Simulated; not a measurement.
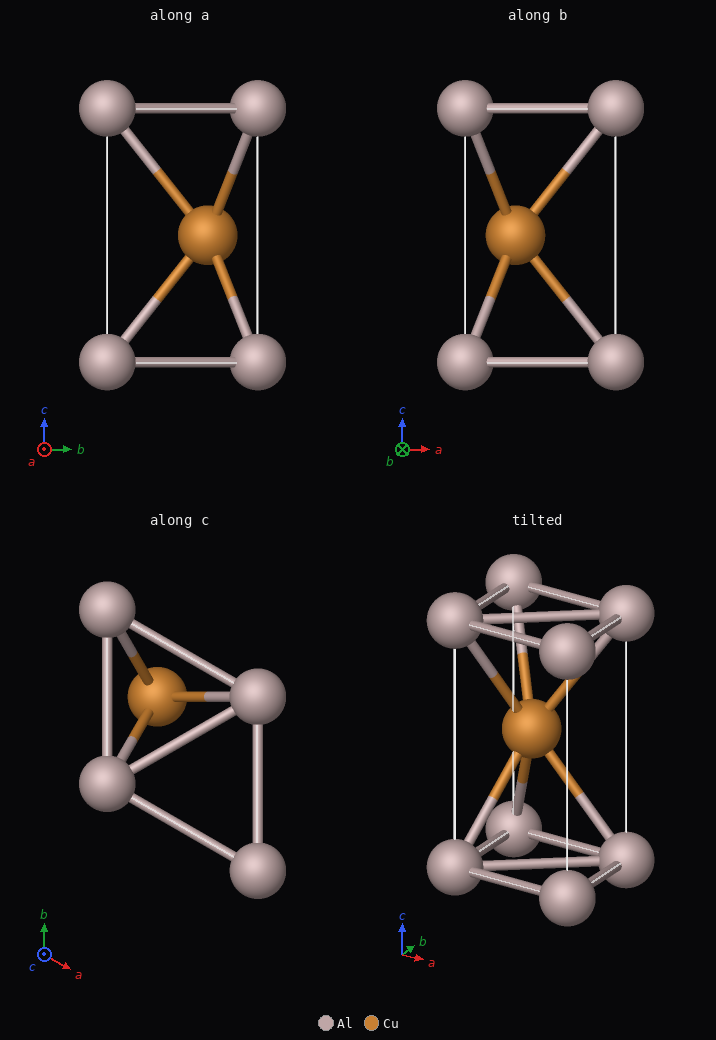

The figure gives a ball-and-stick picture of the atoms, viewed along the a axis, along the b axis, along the c axis and slightly off an axis. One conventional unit cell is framed, with atoms on its boundary repeated.

Lattice parameters: a = 2.7915 Å, b = 2.7915 Å, c = 4.0710 Å, α = 90.000°, β = 90.000°, γ = 120.000°.

Question: Set out the cell and atoms as a CIF with its space group and independent sites.

Answer:
```cif
data_structure
_symmetry_space_group_name_H-M 'P -6 m 2'
_symmetry_Int_Tables_number 187
_cell_length_a 2.7915
_cell_length_b 2.7915
_cell_length_c 4.0710
_cell_angle_alpha 90.000
_cell_angle_beta 90.000
_cell_angle_gamma 120.000
_cell_volume 27.47
loop_
_atom_site_label
_atom_site_type_symbol
_atom_site_symmetry_multiplicity
_atom_site_Wyckoff_symbol
_atom_site_fract_x
_atom_site_fract_y
_atom_site_fract_z
_atom_site_occupancy
Al1 Al 1 a 0.0000 0.0000 0.0000 1
Cu1 Cu 1 d 0.3333 0.6667 0.5000 1
```

The structure was taken from a structure type filled with these elements by a generator (whether the compound takes this form wasn't checked). Earlier steps of the study may have refined or changed the cell and positions. It went into a calculation with the program.

Run time: the PBE single point behind this (8 atoms in its input) needed 12 s of wall time on one thread of Arm Neoverse V2, with a peak memory of 0.38 GiB. Command: `dft run input.yaml --threads 1 --pin off --max-ram 3072MiB --backend cpu --events-out ev --progress --plain --runs-dir out`. The host was shared, so the time is rough. The program was a development build.
